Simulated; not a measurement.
# AlN: a changed input and its effect

System: AlN (4 atoms in the cell).
Method of run 1: DFT, PBE, plane waves, PAW, no spin polarisation.

The structure was built on a prototype by a generator. The geometry comes from this level: r2SCAN (a point of a series of strains). Text and figures count atoms from 1; the logs count them from 0 in places.

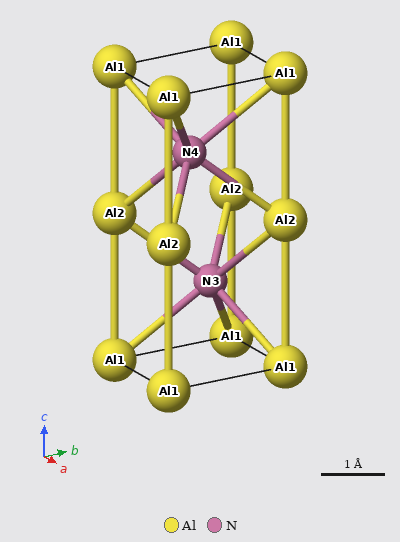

Fig. 1: The structure (ball-and-stick view of the cell of the calculation, seen slightly off an axis; atoms are numbered from 1 in the order of the input). Near neighbours in the crystal (not all of them lie inside the picture): Al has 2 Al at 2.40 Å and 6 N at 2.02 Å; N has 6 Al at 2.02 Å.

The input, run 1:
```yaml
crystal:
  lattice:
    - [2.8107568602, 0.0, 0.0]
    - [-1.4053784301, 2.4341868448, 0.0]
    - [0.0, 0.0, 4.8032509557]
  atoms:
    - { symbol: Al, position: [0.0, 0.0, 0.0] }
    - { symbol: Al, position: [0.0, 0.0, 0.5] }
    - { symbol: "N", position: [0.3333333333, 0.6666666667, 0.25] }
    - { symbol: "N", position: [0.6666666667, 0.3333333333, 0.75] }
kpoints:
  mp_grid: { grid: [12, 12, 6] }
  band_path:
    path:
      - [0.0, 0.0, 0.0]
      - [0.5, 0.0, 0.0]
      - [0.3333333333, 0.3333333333, 0.0]
      - [0.0, 0.0, 0.5]
      - [0.5, 0.0, 0.5]
      - [0.3333333333, 0.3333333333, 0.5]
      - [0.0, -0.5, 0.317708]
    npoints: 1
hamiltonian:
  xc: pbe
scf:
  occupations: { method: fermi_dirac, width: 0.02 }
  n_extra_bands: 5
output:
  forces: true
  stress: true
  eigenvalues: true
  write_density: true
  write_potential: true
  elf: true
  volumetric_format: npy
```

Launched with:
```bash
dft run input.yaml --threads 4 --pin off --max-ram 3686MiB --backend cpu --events-out ev --progress --plain --runs-dir out
```

Hardware: 4 threads of an Arm (aarch64) CPU, shared host.

Output, shortened to warnings, some set-up lines, iterations and results (run 1):
```
Basis set: ecut = 420 eV, 653 PW (Γ), exchange–correlation on 40×40×72 points (8 copies of the dense FFT grid, shifted against one another)
Symmetry: 24 space group operations
k-points: 76 of 864
Initial density: superposition of atomic densities (neutral atoms: chi_scale 0, normalization atom), corrected by the library's trained network
[...]
SCF iter   1: F=—  HF=-1847.135024 eV  |F-HF|=—  |Δ(HF+E_count)|=         —  Δρ=4.08e-3  dr2=4.52e-3  ethr=1.77e-3  ⟨swp⟩=6.2  Hψ=6662  notcnv=0
SCF iter   2: F=—  HF=-1847.133926 eV  |F-HF|=—  |Δ(HF+E_count)|=   1.10e-3  Δρ=1.28e-3  dr2=3.06e-4  ethr=2.83e-5  ⟨swp⟩=2.7  Hψ=2297  notcnv=0  defer=75
SCF iter   3: F=—  HF=-1847.133963 eV  |F-HF|=—  |Δ(HF+E_count)|=   3.70e-5  Δρ=3.31e-4  dr2=1.19e-5  ethr=1.91e-6  ⟨swp⟩=2.6  Hψ=1547  notcnv=0  defer=75
SCF iter   4: F=—  HF=-1847.133992 eV  |F-HF|=—  |Δ(HF+E_count)|=   2.91e-5  Δρ=1.82e-5  dr2=4.97e-8  ethr=7.42e-8  ⟨swp⟩=2.0  Hψ=1520  notcnv=0  defer=75
SCF iter   5: F=-1847.133992 eV  HF=-1847.133992 eV  |F-HF|=1.65e-10  |Δ(HF+E_count)|=   6.28e-8  Δρ=2.62e-6  dr2=1.30e-9  ethr=3.11e-10  ⟨swp⟩=2.0  Hψ=1481  notcnv=0  …
SCF iter   6: F=-1847.133992 eV  HF=-1847.133992 eV  |F-HF|=7.28e-12  |Δ(HF+E_count)|=  2.27e-10  Δρ=3.76e-7  dr2=2.32e-11  ethr=8.13e-12  ⟨swp⟩=7.3  Hψ=6159  notcnv=0
SCF 1 converged in 6 iterations: F = -1847.133992 eV  dr2 = 2.32e-11
NSCF: frozen V_eff on 7 k-points
SCF converged after 6 iterations
Free energy (F): -1847.133992 eV
Harris-Foulkes:  -1847.133992 eV  (|F-HF|=7.28e-12)
Internal energy: -1847.133992 eV  (E = F + TS)
E sigma→0 (E₀):  -1847.133992 eV
Fermi energy:    13.919159 eV
--- Per-component energies (eV) ---
  E_band       = 77.434460
  E_kinetic    = 327.023582
  E_local      = -337.991002  (includes V_loc(G=0)·N_el)
  E_nonlocal   = 109.305991
  E_hartree    = 122.780755
  E_xc         = -206.744952
  E_vxc        = -220.236088  (∫ρ·V_xc dr)
  E_paw        = -1190.014983  (= ΣΔE_a)
  E_vpaw       = -46.229680  (= ΣTr[D̂ρ^β])
  E_aug_tail   = 0.000195  (compensation charges beyond the density's cutoff)
  E_ewald      = -671.493578
  E_smearing   = -0.000000  (= −TS)
  E_closure    = -0.000000  (closes the sum)
  Σ components = -1847.133992   (vs F -1847.133992, Δ=0.00e0)
--- Forces (eV/Å), atoms counted from 1 ---
  atom   1  Al    -0.00000000     0.00000000     0.00000000
  atom   2  Al    -0.00000000    -0.00000000     0.00000000
  atom   3  N      0.00000000     0.00000000     0.00000000
  atom   4  N     -0.00000000    -0.00000000     0.00000000
  max |Σ_I F_I| component: 3.70e-17 eV/Å
--- Stress (GPa, compression-positive) ---
       11.925215       0.000000       0.000000
       -0.000000      11.925215       0.000000
        0.000000       0.000000      14.612723
  P = ⅓ Tr σ = 12.8211 GPa (128.211 kbar)
```

The input of run 2 differs as follows (lines with − go, lines with + come):
```diff
-  xc: pbe
+  xc: r2scan
-  occupations: { method: fermi_dirac, width: 0.02 }
+  occupations: { method: fixed }
```

Predict how the results change.

The total energies belong to different methods, so their difference says nothing on which is more stable or more accurate. The gap on the mesh goes from 5.09 to 5.87 eV. The pressure goes from 12.82 to 6.51 GPa. The functional changes from PBE to r2SCAN. The SCF takes 8 iterations against 6. The default cutoff goes from 420 to 500 eV with the change. The plane waves at Γ go from 653 to 845.

Output, shortened to warnings, some set-up lines, iterations and results (run 2):
```
Basis set: ecut = 500 eV, 845 PW (Γ), exchange–correlation on 96×96×144 points (64 copies of the dense FFT grid, shifted against one another)
Symmetry: 24 space group operations
k-points: 76 of 864
Initial density: superposition of atomic densities (neutral atoms: chi_scale 0, normalization atom), corrected by the library's trained network
[...]
SCF iter   1: F=—  HF=-1855.350927 eV  |F-HF|=—  |Δ(HF+E_count)|=         —  Δρ=6.30e-3  dr2=8.62e-3  dr2_τ=3.22e-1  ethr=1.77e-3  ⟨swp⟩=5.1  Hψ=5397  notcnv=0  defer=213
SCF iter   2: F=—  HF=-1855.593000 eV  |F-HF|=—  |Δ(HF+E_count)|=   2.42e-1  Δρ=5.29e-3  dr2=5.84e-3  dr2_τ=1.28e-4  ethr=5.39e-5  ⟨swp⟩=3.0  Hψ=2520  notcnv=0  defer=226
SCF iter   3: F=—  HF=-1855.594483 eV  |F-HF|=—  |Δ(HF+E_count)|=   1.48e-3  Δρ=4.04e-3  dr2=5.73e-3  dr2_τ=4.60e-4  ethr=3.65e-5  ⟨swp⟩=2.8  Hψ=1777  notcnv=0  defer=225
SCF iter   4: F=—  HF=-1855.593610 eV  |F-HF|=—  |Δ(HF+E_count)|=   8.73e-4  Δρ=1.53e-3  dr2=7.98e-4  dr2_τ=1.09e-5  ethr=3.58e-5  ⟨swp⟩=3.0  Hψ=1636  notcnv=0  defer=224
SCF iter   5: F=—  HF=-1855.593564 eV  |F-HF|=—  |Δ(HF+E_count)|=   4.65e-5  Δρ=6.07e-4  dr2=1.25e-4  dr2_τ=3.00e-6  ethr=4.99e-6  ⟨swp⟩=3.0  Hψ=1584  notcnv=0  defer=221
SCF iter   6: F=—  HF=-1855.593552 eV  |F-HF|=—  |Δ(HF+E_count)|=   1.15e-5  Δρ=6.82e-5  dr2=1.51e-6  dr2_τ=2.03e-8  ethr=7.83e-7  ⟨swp⟩=2.2  Hψ=1399  notcnv=0  defer=129
SCF iter   7: F=—  HF=-1855.593550 eV  |F-HF|=—  |Δ(HF+E_count)|=   2.03e-6  Δρ=4.01e-6  dr2=5.67e-9  dr2_τ=9.65e-11  ethr=6.25e-10  ⟨swp⟩=11.4  Hψ=8994  notcnv=0
SCF iter   8: F=-1855.593550 eV  HF=-1855.593550 eV  |F-HF|=5.46e-12  |Δ(HF+E_count)|=  7.16e-10  Δρ=1.13e-7  dr2=2.53e-12  dr2_τ=5.19e-13  ethr=3.54e-11  ⟨swp⟩=5.0  Hψ=4982  …
SCF 1 converged in 8 iterations: F = -1855.593550 eV  dr2 = 2.53e-12
NSCF: frozen V_eff on 7 k-points
SCF converged after 8 iterations
Free energy (F): -1855.593550 eV
Harris-Foulkes:  -1855.593550 eV  (|F-HF|=5.46e-12)
Internal energy: -1855.593550 eV  (E = F + TS)
E sigma→0 (E₀):  -1855.593550 eV
Fermi energy:    11.199284 eV
--- Per-component energies (eV) ---
  E_band       = 69.723396
  E_kinetic    = 329.129023
  E_local      = -339.418259  (includes V_loc(G=0)·N_el)
  E_nonlocal   = 106.870507
  E_hartree    = 124.787087
  E_xc         = -200.717713
  E_vxc        = -242.671200  (∫ρ·V_xc dr)
  E_paw        = -1204.571311  (= ΣΔE_a)
  E_vpaw       = -46.697983  (= ΣTr[D̂ρ^β])
  E_aug_tail   = 0.000039  (compensation charges beyond the density's cutoff)
  E_vtau       = 12.937120  (kinetic-family band-sum trace: ∫τ·v_τ [+ j·A + Jᵃ·Aᵃ] dr)
  E_ewald      = -671.493578
  E_core_change = -0.179345  (= ΣΔE_core)
  E_smearing   = -0.000000  (= −TS)
  E_closure    = 0.000000  (closes the sum)
  Σ components = -1855.593550   (vs F -1855.593550, Δ=0.00e0)
--- Forces (eV/Å), atoms counted from 1 ---
  atom   1  Al    -0.00000000     0.00000000    -0.00000000
  atom   2  Al    -0.00000000    -0.00000000    -0.00000000
  atom   3  N     -0.00000000     0.00000000     0.00000000
  atom   4  N     -0.00000000    -0.00000000     0.00000000
  max |Σ_I F_I| component: 7.40e-17 eV/Å
--- Stress (GPa, compression-positive) ---
        6.149421       0.000000       0.000000
        0.000000       6.149421       0.000000
        0.000000       0.000000       7.236780
  P = ⅓ Tr σ = 6.5119 GPa (65.119 kbar)
```

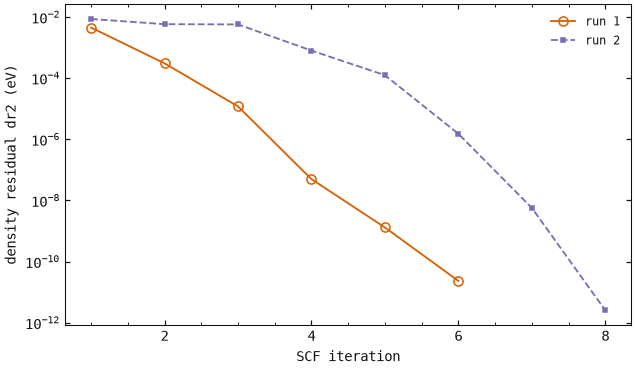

Fig. 2: Convergence of the two runs: density residual dr2 against the SCF iteration. Run 1 takes 6 iterations in all, and run 2 takes 8.

The two runs side by side:

| quantity | run 1 | run 2 |
| --- | --- | --- |
| outcome | converged | converged |
| free energy per atom (eV) | −461.7835 | −463.8984 |
| gap on the mesh (eV) | 5.09 | 5.87 |
| pressure (GPa) | 12.82 | 6.51 |
| largest force (eV/Å) | 0.000 | 0.000 |
| SCF iterations | 6 | 8 |
| irreducible k-points | 76 | 76 |
| plane waves at Γ | 653 | 845 |
| wall time (shared host) | 1.6 s | 3.8 s |

For run 1: The cell is under a pressure of 12.8 GPa at this level, so it is not at its volume of zero pressure. For run 2: The cell is under a pressure of 6.5 GPa at this level, so it is not at its volume of zero pressure.
